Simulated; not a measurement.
Consider TlBiTe₂.

Input

```
crystal:
  lattice:
    - [2.2558185222, 1.302397431, 7.757300413]
    - [-2.2558185222, 1.302397431, 7.757300413]
    - [0.0, -2.604794862, 7.757300413]
  atoms:
    - { symbol: Tl, position: [0.5, 0.5, 0.5] }
    - { symbol: Bi, position: [0.0, 0.0, 0.0] }
    - { symbol: Te, position: [0.2571992567, 0.2571992567, 0.2571992567] }
    - { symbol: Te, position: [0.7428007433, 0.7428007433, 0.7428007433] }
basis:
  ecutwfc: 420
  ecutrho_ratio: 4
kpoints:
  mp_grid: { grid: [8, 8, 8] }
  band_path:
    path:
      - [[0.0, 0.0, 0.0], [0.5, 0.5, 0.5], [0.81454127, 0.18545873, 0.5]]
      - [[0.5, -0.18545873, 0.18545873], [0.5, 0.0, 0.0], [0.0, 0.0, 0.0], [0.34272937, -0.34272937, 0.0]]
      - [[0.65727063, 0.0, 0.34272937], [0.5, 0.0, 0.5], [0.0, 0.0, 0.0]]
    npoints: 10
hamiltonian:
  xc: pbe
scf:
  occupations: { method: gaussian, width: 0.05 }
output:
  forces: true
  stress: true
  eigenvalues: true
  populations: true
  eigenstates:
    nscf_kmesh: { grid: [12, 12, 12] }
    de_dk: true
    e_range: [-2.5, 2.811627022225]
  write_density: true
  write_potential: true
  elf: true
  volumetric_format: npy
magnetization:
  noncollinear: true
  spin_orbit: true
```

Command:

```sh
dft run input.yaml --threads 8 --pin off --max-ram 15360MiB --backend cpu --events-out ev --progress --plain --runs-dir out
```

Below, planes, directions and counts refer to the conventional cell (a = 4.51 Å, b = 4.51 Å, c = 23.27 Å, α = 90.00°, β = 90.00°, γ = 120.00°).

Space group R-3m; started from the NaFeO2 prototype.

The calculation used an electronic-structure code, DFT PBE, spin-orbit coupling, plane waves, PAW.

### What can the converged valence pseudo-density and electron localisation function tell about the bonding?

Bi–Te (3.15 Å): the density is about 0.24 e/Å³ at the midpoint; the ELF peaks at about 0.65 in the valence shell of Te, 1.3 Å from its nucleus, and drops to about 0.35 between the two atoms.
Tl–Te (3.35 Å): ρ at the midpoint is about 0.15 e/Å³; the ELF peaks at about 0.65 in the valence shell of Te, 1.3 Å from its nucleus, and drops to about 0.20 between the two atoms.

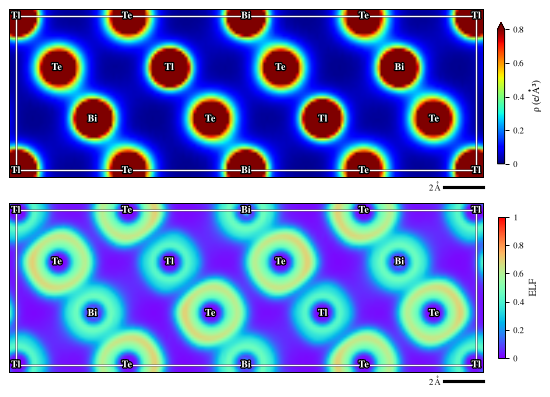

Computed valence pseudo-density and electron localisation function on the (110) plane of the conventional cell, in this order. 

The density is the valence pseudo-density of a PAW calculation; it isn't the true density close to the nuclei.

A run of the PBE single point with spin-orbit coupling behind this (4 atoms in its input) took 2 min of wall time on 8 threads of Arm Neoverse V2, with a peak memory of 2.9 GiB. The host was shared with other jobs. The program was a development build.
